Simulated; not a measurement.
**What a change does: single-point calculation on GeSe**

System: GeSe (Fm-3m, 2 atoms in the cell).
Method of the first run: DFT PBE, scalar-relativistic, plane waves, PAW, no spin polarisation.

Text and figures count atoms from 1; the logs count them from 0 in places.

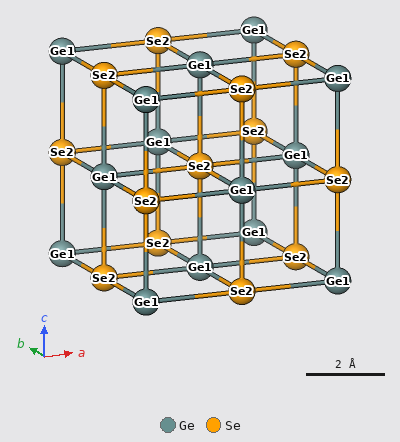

Figure 1. The structure as given in the input (ball-and-stick view of the cell 4 times as large as that of the calculation, set on its symmetry axes, seen slightly off an axis; atoms are numbered from 1 in the order of the input). An atom can appear more than once, as a periodic image. Near neighbours in the periodic cell (some may lie outside the picture): Ge has 6 Se at 2.71 Å; Se has 6 Ge at 2.71 Å.

### The input, the first run
```yaml
crystal:
  lattice:
    - [0.0, 2.7064, 2.7064]
    - [2.7064, 0.0, 2.7064]
    - [2.7064, 2.7064, 0.0]
  atoms:
    - { symbol: Ge, position: [0.0, 0.0, 0.0] }
    - { symbol: Se, position: [0.5, 0.5, 0.5] }
basis:
  ecutwfc: 420
kpoints:
  mp_grid: { grid: [14, 14, 14] }
hamiltonian:
  xc: pbe
scf:
  occupations: { method: fermi_dirac, width: 0.15 }
output:
  forces: true
  stress: true
  eigenvalues: true
```

Command:
```bash
dft run input.yaml --threads 1 --pin off --max-ram 1228MiB --backend cpu --events-out ev --progress --plain --runs-dir out
```

Hardware: 1 thread of Arm Neoverse V2, 128 GiB of memory available, shared host.

### Output, shortened to warnings, some set-up lines, iterations and results (the first run)
```
Basis set: ecut = 420 eV, 749 PW (Γ), exchange–correlation on 54×54×54 points (8 copies of the dense FFT grid, shifted against one another)
Symmetry: 48 space group operations
k-points: 104 of 2744
Initial density: superposition of atomic densities (neutral atoms: chi_scale 0, normalization atom), corrected by the library's trained network
[...]
SCF iter   1: F=—  HF=-9764.329620 eV  |F-HF|=—  |Δ(HF+E_count)|=         —  Δρ=1.31e-3  dr2=6.41e-4  ethr=1.77e-3  ⟨swp⟩=5.1  Hψ=8524  notcnv=0
SCF iter   2: F=—  HF=-9764.329270 eV  |F-HF|=—  |Δ(HF+E_count)|=   3.50e-4  Δρ=6.57e-4  dr2=1.24e-4  ethr=2.14e-6  ⟨swp⟩=2.8  Hψ=4715  notcnv=0
SCF iter   3: F=—  HF=-9764.329332 eV  |F-HF|=—  |Δ(HF+E_count)|=   6.19e-5  Δρ=2.38e-4  dr2=2.07e-5  ethr=4.14e-7  ⟨swp⟩=2.0  Hψ=3071  notcnv=0
SCF iter   4: F=—  HF=-9764.329342 eV  |F-HF|=—  |Δ(HF+E_count)|=   1.05e-5  Δρ=8.41e-5  dr2=2.46e-6  ethr=6.89e-8  ⟨swp⟩=2.0  Hψ=3010  notcnv=0
SCF iter   5: F=—  HF=-9764.329344 eV  |F-HF|=—  |Δ(HF+E_count)|=   1.32e-6  Δρ=3.03e-5  dr2=1.83e-7  ethr=8.20e-9  ⟨swp⟩=2.0  Hψ=2552  notcnv=0
SCF iter   6: F=-9764.329344 eV  HF=-9764.329344 eV  |F-HF|=2.16e-8  |Δ(HF+E_count)|=   1.88e-7  Δρ=6.58e-6  dr2=1.97e-8  ethr=3.33e-10  ⟨swp⟩=5.0  Hψ=8501  notcnv=0
SCF 1 converged in 6 iterations: F = -9764.329344 eV  dr2 = 1.97e-8
SCF converged after 6 iterations
Free energy (F): -9764.329344 eV
Harris-Foulkes:  -9764.329344 eV  (|F-HF|=2.16e-8)
Internal energy: -9764.313812 eV  (E = F + TS)
E sigma→0 (E₀):  -9764.321578 eV
Entropy (-TS):   -0.015532 eV (-7.766 meV/atom)
Fermi energy:    11.571776 eV
--- Per-component energies (eV) ---
  E_band       = -457.987226
  E_kinetic    = 230.835473
  E_local      = -4342.766837  (includes V_loc(G=0)·N_el)
  E_nonlocal   = -181.338542
  E_hartree    = 2042.000380
  E_xc         = -181.241017
  E_vxc        = -164.545134  (∫ρ·V_xc dr)
  E_paw        = -3925.883037  (= ΣΔE_a)
  E_vpaw       = -84.181551  (= ΣTr[D̂ρ^β])
  E_aug_tail   = -0.000257  (compensation charges beyond the density's cutoff)
  E_ewald      = -3405.919975
  E_smearing   = -0.015532  (= −TS)
  E_closure    = 0.000000  (closes the sum)
  Σ components = -9764.329344   (vs F -9764.329344, Δ=0.00e0)
--- Forces (eV/Å), atoms counted from 1 ---
  atom   1  Ge     0.00000000    -0.00000000    -0.00000000
  atom   2  Se     0.00000000    -0.00000000     0.00000000
  max |Σ_I F_I| component: 1.70e-29 eV/Å
--- Stress (GPa, compression-positive) ---
       10.261294      -0.000000       0.000000
        0.000000      10.261294       0.000000
        0.000000       0.000000      10.261294
  P = ⅓ Tr σ = 10.2613 GPa (102.613 kbar)
```

For the second run the input was changed thus:
```diff
+  dispersion: d3bj
+  mixing: { preconditioner: none }
```

How does the second run compare with the first run?

The total energies belong to different models, so their difference says nothing on which is more stable or more accurate. The pressure goes from 10.26 to 7.08 GPa. The dispersion correction adds attraction between all atoms, which pulls the cell inwards and lowers the pressure. The number of SCF iterations is the same.

### Output, shortened to warnings, some set-up lines, iterations and results (the second run)
```
Basis set: ecut = 420 eV, 749 PW (Γ), exchange–correlation on 54×54×54 points (8 copies of the dense FFT grid, shifted against one another)
Symmetry: 48 space group operations
k-points: 104 of 2744
Initial density: superposition of atomic densities (neutral atoms: chi_scale 0, normalization atom), corrected by the library's trained network
[...]
SCF iter   1: F=—  HF=-9765.107152 eV  |F-HF|=—  |Δ(HF+E_count)|=         —  Δρ=1.31e-3  dr2=6.41e-4  ethr=1.77e-3  ⟨swp⟩=5.1  Hψ=8524  notcnv=0
SCF iter   2: F=—  HF=-9765.106814 eV  |F-HF|=—  |Δ(HF+E_count)|=   3.38e-4  Δρ=5.07e-4  dr2=6.70e-5  ethr=2.14e-6  ⟨swp⟩=2.8  Hψ=4583  notcnv=0
SCF iter   3: F=—  HF=-9765.106838 eV  |F-HF|=—  |Δ(HF+E_count)|=   2.45e-5  Δρ=2.96e-4  dr2=9.48e-6  ethr=2.23e-7  ⟨swp⟩=2.0  Hψ=3530  notcnv=0
SCF iter   4: F=—  HF=-9765.106877 eV  |F-HF|=—  |Δ(HF+E_count)|=   3.80e-5  Δρ=4.74e-5  dr2=5.59e-7  ethr=3.16e-8  ⟨swp⟩=2.0  Hψ=3062  notcnv=0
SCF iter   5: F=—  HF=-9765.106876 eV  |F-HF|=—  |Δ(HF+E_count)|=   2.49e-7  Δρ=1.72e-5  dr2=1.45e-7  ethr=1.86e-9  ⟨swp⟩=2.0  Hψ=3015  notcnv=0
SCF iter   6: F=-9765.106876 eV  HF=-9765.106876 eV  |F-HF|=2.18e-11  |Δ(HF+E_count)|=   7.88e-9  Δρ=2.34e-6  dr2=1.03e-9  ethr=3.33e-10  ⟨swp⟩=5.0  Hψ=8288  notcnv=0
SCF 1 converged in 6 iterations: F = -9765.106876 eV  dr2 = 1.03e-9
SCF converged after 6 iterations
Free energy (F): -9765.106876 eV
Harris-Foulkes:  -9765.106876 eV  (|F-HF|=2.18e-11)
Internal energy: -9765.091345 eV  (E = F + TS)
E sigma→0 (E₀):  -9765.099111 eV
Entropy (-TS):   -0.015531 eV (-7.765 meV/atom)
Fermi energy:    11.571696 eV
--- Per-component energies (eV) ---
  E_band       = -457.996280
  E_kinetic    = 230.835310
  E_local      = -4342.772174  (includes V_loc(G=0)·N_el)
  E_nonlocal   = -181.340548
  E_hartree    = 2042.004940
  E_xc         = -181.241097
  E_vxc        = -164.545188  (∫ρ·V_xc dr)
  E_paw        = -3925.880012  (= ΣΔE_a)
  E_vpaw       = -84.182046  (= ΣTr[D̂ρ^β])
  E_aug_tail   = -0.000257  (compensation charges beyond the density's cutoff)
  E_ewald      = -3405.919975
  E_disp       = -0.777533  (pairwise vdW)
  E_smearing   = -0.015531  (= −TS)
  E_closure    = 0.000000  (closes the sum)
  Σ components = -9765.106876   (vs F -9765.106876, Δ=0.00e0)
--- Forces (eV/Å), atoms counted from 1 ---
  atom   1  Ge    -0.00000000     0.00000000    -0.00000000
  atom   2  Se     0.00000000    -0.00000000    -0.00000000
  max |Σ_I F_I| component: 1.18e-29 eV/Å
--- Stress (GPa, compression-positive) ---
        7.078890       0.000000      -0.000000
       -0.000000       7.078890       0.000000
        0.000000      -0.000000       7.078890
  P = ⅓ Tr σ = 7.0789 GPa (70.789 kbar)
```

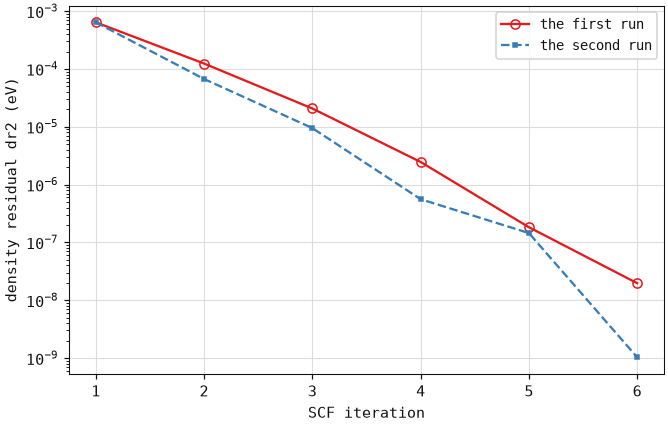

Figure 2. Convergence of the two runs: density residual dr2 against the SCF iteration. The first run takes 6 iterations in all, and the second run takes 6.

### The two runs side by side

| quantity | the first run | the second run |
| --- | --- | --- |
| outcome | converged | converged |
| free energy per atom (eV) | −4882.1647 | −4882.5534 |
| energy per atom, smearing taken to zero (eV) | −4882.1608 | −4882.5496 |
| gap on the mesh (eV) | 0.34 | 0.34 |
| pressure (GPa) | 10.26 | 7.08 |
| largest force (eV/Å) | 0.000 | 0.000 |
| SCF iterations | 6 | 6 |
| irreducible k-points | 104 | 104 |
| plane waves at Γ | 749 | 749 |
| wall time (shared host) | 4 s | 4 s |

For both runs: Results are sensitive to the k-point mesh. For the first run: The cell is under a pressure of 10.3 GPa at this level, so it is not at its volume of zero pressure. For the second run: The cell is under a pressure of 7.1 GPa at this level, so it is not at its volume of zero pressure.
